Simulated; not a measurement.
System: rocksalt BaS, space group Fm-3m, 2 atoms in the primitive cell, relaxed with r2SCAN; cubic a = 6.424 Å. Starting point: PBE, built-in PAW set, no spin polarisation, no spin-orbit coupling, 4×4×4 k mesh, 420 eV cutoff, fixed occupations. Many-body step: G0W0 with empty bands 197, screening cutoff 120 eV and frequency treatment contour deformation.

In PBE the smallest gap over these k points is 2.23 eV, with direct gaps of 2.34 eV at X, 3.60 eV at Γ and 4.71 eV at W.

What does G0W0 give?

Over the k points that were corrected, the smallest gap goes from 2.23 eV in PBE (Γ to X) to 3.42 eV in G0W0 (Γ to X), a change of +1.19 eV (+54 %). Counted from the valence top, the lowest empty level moves by +1.19 eV at X, +1.14 eV at Γ and +1.38 eV at W; over the 6 points that were corrected the shifts run from +1.14 to +1.39 eV: a spread of 0.25 eV on a mean of 1.28 eV, so one scissor shift describes this level only roughly. Only two empty levels a point were corrected, so a higher one could drop under them. The quasiparticle weight (renormalisation factor) lies between 0.74 and 0.81 for the top filled and first empty levels.

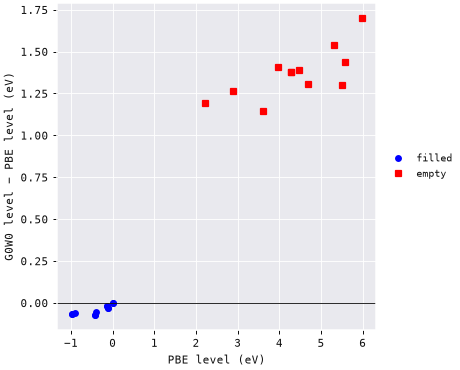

Change of each level from PBE to G0W0 against its PBE energy, both sets counted from their own valence top.

```csv
k point,PBE direct gap (eV),G0W0 direct gap (eV)
X,2.34,3.56
Γ,3.60,4.74
W,4.71,6.16
```

The k mesh is coarse (spacing up to 0.42 Å⁻¹), so the values aren't converged. Spin-orbit coupling is left out, which matters for Ba. Bands, cutoffs and mesh are finite, so these values aren't at the basis limit.

Run time: the run behind this (2 atoms in its input) needed 21 s of wall time on 2 threads of Arm Neoverse V1, with a peak memory of 0.41 GiB. Launch command: `dft run input.yaml --threads 2 --pin off --max-ram 2211MiB --backend cpu --events-out ev --progress --plain --runs-dir out`. The host was shared with other jobs. The program was a development build.
